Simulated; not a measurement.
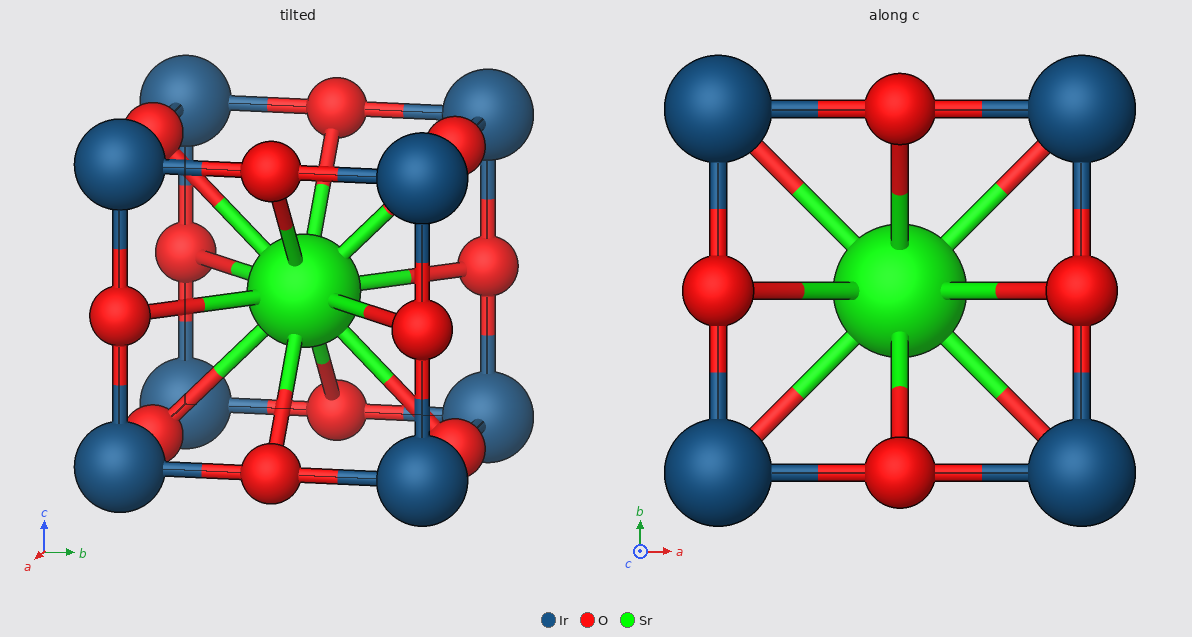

This ball-and-stick model is shown slightly off an axis and along the c axis. The parallelepiped is the conventional unit cell. Cell: a = 3.92 Å, b = 3.92 Å, c = 3.92 Å, α = 90.00°, β = 90.00°, γ = 90.00°.

Origin: a generated cell, made by putting these elements into a known structure type (the compound may or may not exist in this form); unrelaxed. It went into a calculation with the program.

### Give a description of the structure.

The material is SrIrO3. The structure has Pm-3m (No. 221) symmetry and a primitive cubic lattice. Prototype: cubic perovskite. Counting shared atoms by their share gives 1 Sr, 1 Ir, 3 O, or 5 atoms. The Ir atoms are each bonded to six O in an octahedral arrangement at about 2.0 Å. Each O atom is coordinated by four Sr and two Ir in a distorted octahedral arrangement (about 2.8 Å to Sr, 2.0 Å to Ir). Around each Sr lie twelve O in a cuboctahedral arrangement at about 2.8 Å. The bonds build a three-dimensional framework.

Level of theory and settings: DFT, PAW plane waves, PBEsol+U, spin-orbit, a plane-wave cutoff of 420 eV, k-mesh 6×6×6, Fermi-Dirac smearing of 0.016 eV, U_eff = 3.74 eV on Ir d, no moments seeded, so the run stays non-magnetic, spinor wavefunctions.

### What does the calculation say: metal or gapped?

No gap: in this calculation bands cross the Fermi level.

### List the Bader charges.

Sr +1.59 e; Ir +1.77 e; O -1.12 e.

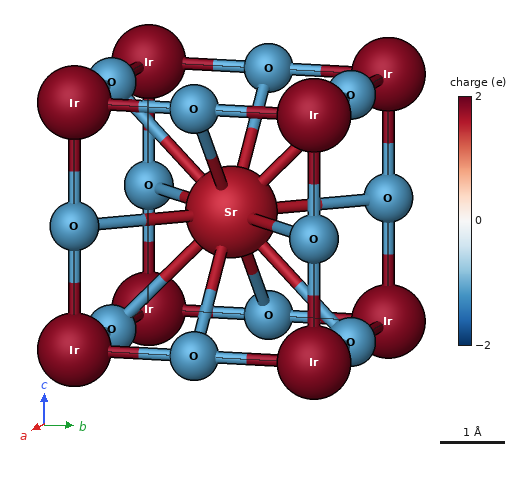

The atoms coloured by those charges. The run's cell of 5 atoms is drawn.

### Is the structure relaxed at this level of theory?

No. All forces vanish to within 0.01 eV/Å. The pressure is 4.7 GPa, so the cell would expand.

The run behind this (5 atoms in its input) took 54 s of wall time on 2 threads (processor not recorded). The program was a development build.
